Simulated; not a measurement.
## Geometry relaxation, with input and output: RbLuS2 (part 2 of 2)

Continued. System: RbLuS2 (R-3m, 4 atoms in the cell). Method: DFT r2SCAN, scalar-relativistic, plane waves, PAW, no spin polarisation; cutoff 500 eV, 6×6×6 k-mesh, Gaussian smearing of 0.02 eV. The structure was built on a prototype by a generator; it need not be a known phase.

Geometry of the input (Å; fractional positions):
```
1.9817  1.1441  7.6573
-1.9817  1.1441  7.6573
0.0000  -2.2883  7.6573
Rb 0.5000  0.5000  0.5000
Lu 0.0000  0.0000  0.0000
S  0.2702  0.2702  0.2702
S  0.7298  0.7298  0.7298
```

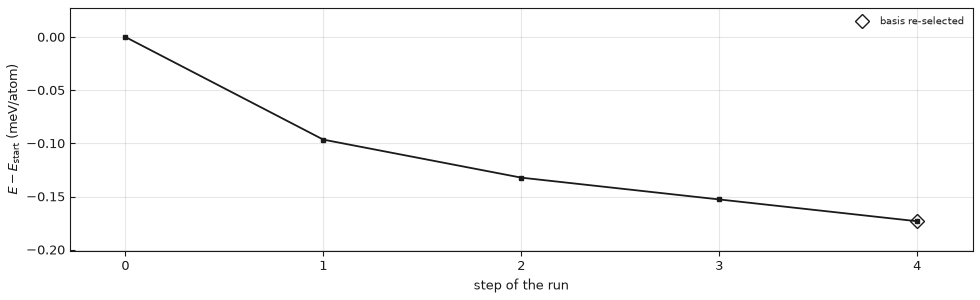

Fig. 1: Progress of the relaxation, step by step (the first geometry is step 0 here and step 1 in the log). The energy falls by 0.2 meV per atom in 3 geometry steps. Largest force component: 0.0048 eV/Å at the start, under 0.0001 eV/Å at the end. Pressure: 0.18 GPa at the start and 0.00 GPa at the end. The atoms keep their places relative to the cell (all moves are under 0.005 Å). A last SCF at the same geometry on a re-selected plane-wave basis shifts the energy by next to nothing (0.0 meV per atom).

```
basis re-selected at this cell: Δ(F+E_penalty+E_count) = -8.162e-5 eV, ΔP = +0.000 GPa vs the last step (what re-selecting the basis moved, of the pressure what is left beyond the Pulay correction that the steps carried, after the strain that the cell walked since its last selection, with what the two solves' SCF thresholds leave and, on support functions, any second-order correction that the steps lacked; it is no measure of the basis error at this ecutwfc). This SCF's stress stands 3.69e-3 GPa from its target on what of the cell is left free (relax.cell.stress_tol is 5.00e-2 GPa) and its largest allowed force component is 5.51e-5 eV/Å (relax.f_tol is 5.00e-3 eV/Å): within both
SCF converged after 6 iterations
Free energy (F): -19841.768122 eV
Harris-Foulkes:  -19841.768122 eV  (|F-HF|=0.00e0)
Internal energy: -19841.768122 eV  (E = F + TS)
E sigma→0 (E₀):  -19841.768122 eV
Fermi energy:    8.232874 eV
--- Per-component energies (eV) ---
  E_band       = -189.196876
  E_kinetic    = 827.586512
  E_local      = -9846.453427  (includes V_loc(G=0)·N_el)
  E_nonlocal   = 798.008180
  E_hartree    = 4158.900705
  E_xc         = -525.792006
  E_vxc        = -635.779765  (∫ρ·V_xc dr)
  E_paw        = -11236.652521  (= ΣΔE_a)
  E_vpaw       = 316.826859  (= ΣTr[D̂ρ^β])
  E_aug_tail   = 0.000016  (compensation charges beyond the density's cutoff)
  E_vtau       = 32.813442  (kinetic-family band-sum trace: ∫τ·v_τ [+ j·A + Jᵃ·Aᵃ] dr)
  E_ewald      = -4017.676642
  E_core_change = 0.311062  (= ΣΔE_core)
  E_smearing   = -0.000000  (= −TS)
  E_closure    = 0.000000  (closes the sum)
  Σ components = -19841.768122   (vs F -19841.768122, Δ=0.00e0)
--- Forces (eV/Å), atoms counted from 1 ---
  atom   1  Rb     0.00000000     0.00000000     0.00000000
  atom   2  Lu     0.00000000     0.00000000     0.00000000
  atom   3  S      0.00000000    -0.00000000    -0.00005515
  atom   4  S      0.00000000     0.00000000     0.00005515
  max |Σ_I F_I| component: 2.31e-18 eV/Å
--- Stress (GPa, compression-positive) ---
       -0.002519       0.000000       0.000000
        0.000000      -0.002519      -0.000000
        0.000000      -0.000000      -0.003686
  P = ⅓ Tr σ = -0.0029 GPa (-0.029 kbar)
--- Band table (eV; the first three rows and the last of 32) ---
  k-point 0: bands = ["-49.6230", "-20.0837", "-19.7067", "-19.5938", "-19.5938", "-5.3083", "-4.8623", "-3.4186", "-3.4186", "-3.0079", "3.2158", "3.2158", "3.2354", "3.2685", "3.2834", "3.2834", "3.3153", "3.6556", "5.1545", "5.1545", "6.6186", "6.8973", "6.8973", "10.5631", "11.0794", "11.0794", "11.1834", "13.0144"]
  k-point 1: bands = ["-49.6222", "-20.0682", "-19.7000", "-19.6247", "-19.6004", "-5.1531", "-4.7841", "-3.5524", "-3.4572", "-3.1024", "3.2113", "3.2248", "3.2428", "3.2633", "3.2713", "3.2824", "3.3015", "3.9707", "4.8581", "5.2438", "5.8561", "6.5738", "6.6115", "10.7204", "11.1690", "11.6516", "12.0372", "12.6280"]
  k-point 2: bands = ["-49.6208", "-20.0370", "-19.6908", "-19.6813", "-19.6137", "-4.8874", "-4.6087", "-3.7280", "-3.5330", "-3.2897", "3.2201", "3.2328", "3.2381", "3.2677", "3.2800", "3.2830", "3.2862", "4.0072", "4.4854", "5.1208", "5.3833", "6.1007", "6.2190", "10.2366", "11.8336", "12.4000", "12.5849", "13.1949"]
  k-point 31: bands = ["-49.6230", "-20.0847", "-19.7056", "-19.5938", "-19.5938", "-5.5476", "-4.3939", "-3.4187", "-3.4187", "-3.2873", "3.2116", "3.2150", "3.2150", "3.2683", "3.2833", "3.2833", "3.3153", "4.1135", "5.1930", "5.1930", "5.8678", "6.8106", "6.8106", "11.1455", "11.1455", "11.2048", "11.3512", "12.8674"]
--- Relaxed structure (4 steps of the walk, 4 accepted, 1 SCFs on fresh bases) ---
  F+E_penalty+E_count = -19841.76812186 eV   max|allowed force component| = 5.515e-5 eV/Å   (the final SCF, on the basis selected at the relaxed cell)
  cell:  # Å, volume = 104.5604 Å³
    - [1.9878404548131496, 1.147680223352481, 7.638595637177628]
    - [-1.9878404548131496, 1.147680223352481, 7.638595637177628]
    - [1.2728173993391577e-34, -2.2953604417247186, 7.638595637925897]
  atoms:
    - { symbol: Rb, position: [0.5, 0.5, 0.5000000000000001] }
    - { symbol: Lu, position: [-2.3598383509761927e-21, -2.3598383509761784e-21, -2.35983837267249e-21] }
    - { symbol: S, position: [0.270271218019322, 0.270271218019322, 0.2702712180193221] }
    - { symbol: S, position: [0.729728781980678, 0.729728781980678, 0.7297287819806781] }
```

Trajectory as extended XYZ (Å, eV, eV/Å), 5 frames, from step=1 to step=5
```
4
Lattice="1.9817 1.1441 7.6573 -1.9817 1.1441 7.6573 0.0000 -2.2883 7.6573" Properties=species:S:1:pos:R:3:forces:R:3 step=1 energy=-19841.76743 pressure_GPa=0.18
Rb    0.0000    0.0000   11.4860    0.0000   0.0000   0.0000
Lu    0.0000    0.0000    0.0000    0.0000   0.0000   0.0000
S     0.0000    0.0000    6.2067    0.0000   0.0000   0.0048
S     0.0000    0.0000   16.7653    0.0000   0.0000  -0.0048
4
Lattice="1.9904 1.1491 7.6277 -1.9904 1.1491 7.6277 0.0000 -2.2983 7.6277" Properties=species:S:1:pos:R:3:forces:R:3 step=2 energy=-19841.76781 pressure_GPa=-0.01
Rb    0.0000    0.0000   11.4416    0.0000   0.0000   0.0000
Lu    0.0000    0.0000    0.0000    0.0000   0.0000   0.0000
S     0.0000    0.0000    6.1878    0.0000   0.0000  -0.0266
S     0.0000    0.0000   16.6954    0.0000   0.0000   0.0266
4
Lattice="1.9884 1.1480 7.6409 -1.9884 1.1480 7.6409 0.0000 -2.2960 7.6409" Properties=species:S:1:pos:R:3:forces:R:3 step=3 energy=-19841.76796 pressure_GPa=-0.08
Rb    0.0000    0.0000   11.4613    0.0000   0.0000   0.0000
Lu    0.0000    0.0000    0.0000    0.0000   0.0000   0.0000
S     0.0000    0.0000    6.1935    0.0000   0.0000   0.0218
S     0.0000    0.0000   16.7291    0.0000   0.0000  -0.0218
4
Lattice="1.9878 1.1477 7.6386 -1.9878 1.1477 7.6386 0.0000 -2.2954 7.6386" Properties=species:S:1:pos:R:3:forces:R:3 step=4 energy=-19841.76804 pressure_GPa=-0.00
Rb    0.0000    0.0000   11.4579    0.0000   0.0000   0.0000
Lu    0.0000    0.0000    0.0000    0.0000   0.0000   0.0000
S     0.0000    0.0000    6.1935    0.0000   0.0000   0.0000
S     0.0000    0.0000   16.7223    0.0000   0.0000   0.0000
4
Lattice="1.9878 1.1477 7.6386 -1.9878 1.1477 7.6386 0.0000 -2.2954 7.6386" Properties=species:S:1:pos:R:3:forces:R:3 step=5 energy=-19841.76812 pressure_GPa=-0.00
Rb    0.0000    0.0000   11.4579    0.0000   0.0000   0.0000
Lu    0.0000    0.0000    0.0000    0.0000   0.0000   0.0000
S     0.0000    0.0000    6.1935    0.0000   0.0000  -0.0001
S     0.0000    0.0000   16.7223    0.0000   0.0000   0.0001
```

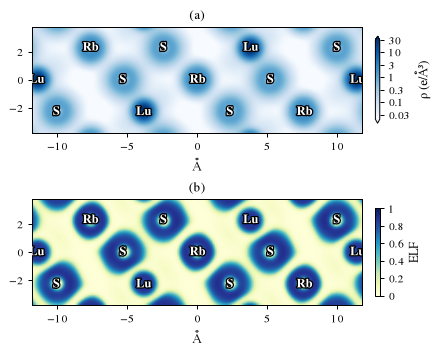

Fig. 2: (a) valence pseudo-density; (b) ELF on the (110) plane of the conventional cell. The plane passes through Rb, Lu and S nuclei. Lu–S (2.71 Å): ρ at the midpoint is about 0.32 e/Å³; the ELF is about 0.30 at the midpoint (a largely ionic contact). Away from the nuclei the density in this plane falls to 0.009 e/Å³ at its lowest. The strong features right at Rb and Lu lie inside the PAW spheres (semicore, d or f shells) and say nothing about bonding. The fields are those of the smooth PAW valence density.

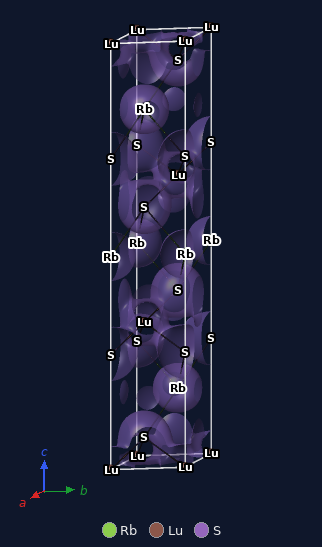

Fig. 3: Isosurface of the valence electron density at 0.15 e/Å³ (purple), seen slightly off an axis. Sticks mark near contacts. The outline is the cell set on symmetry axes. At this value the density is joined into sheets; it holds about 90 % of the electrons treated as valence (semicore included). It is pinched off along the Rb–S (3.30 Å) contacts. On the grid the lowest density along these lines, outside the cores, is 0.31 e/Å³ (Lu–S, 2.71 Å) and 0.09 e/Å³ (Rb–S, 3.30 Å).

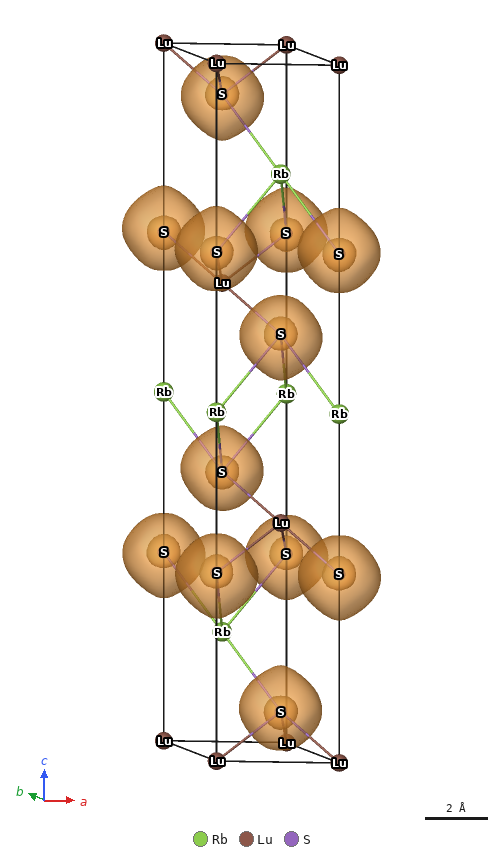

Fig. 4: Isosurface of the ELF at 0.7 (orange), seen slightly off an axis. Only the valence region is drawn (cores and ρ < 0.01 e/Å³ removed). Sticks mark near contacts. The outline is the cell set on symmetry axes. Values along some short contacts: Lu–S (2.71 Å): the ELF is about 0.30 at the midpoint, which marks a largely ionic contact. Rb–S (3.30 Å): the ELF peaks at about 0.85 in the valence shell of S, 0.9 Å from its nucleus, and drops to about 0.05 between the two atoms (a closed-shell, largely ionic contact).

Key numbers

| quantity | value |
| --- | --- |
| outcome | converged |
| space group (tolerance 0.01 Å) | R-3m (166) |
| electrons treated | 46 |
| free energy | −19841.7681 eV |
| Fermi energy | 8.233 eV |
| gap on the k-point mesh | 2.67 eV |
| pressure | 0.00 GPa |
| final volume | 104.56 Å³ |
| largest force (length of the vector) at the end | under 0.001 eV/Å |
| final cell | a = 7.976 Å, b = 7.976 Å, c = 7.976 Å, α = 28.86°, β = 28.86°, γ = 28.86° |
| hardware | 8 threads of Arm Neoverse V1, 24 GiB of memory available, shared host |
| wall time | 14 s (CPU time 99 s) |
| peak memory | 0.85 GiB |
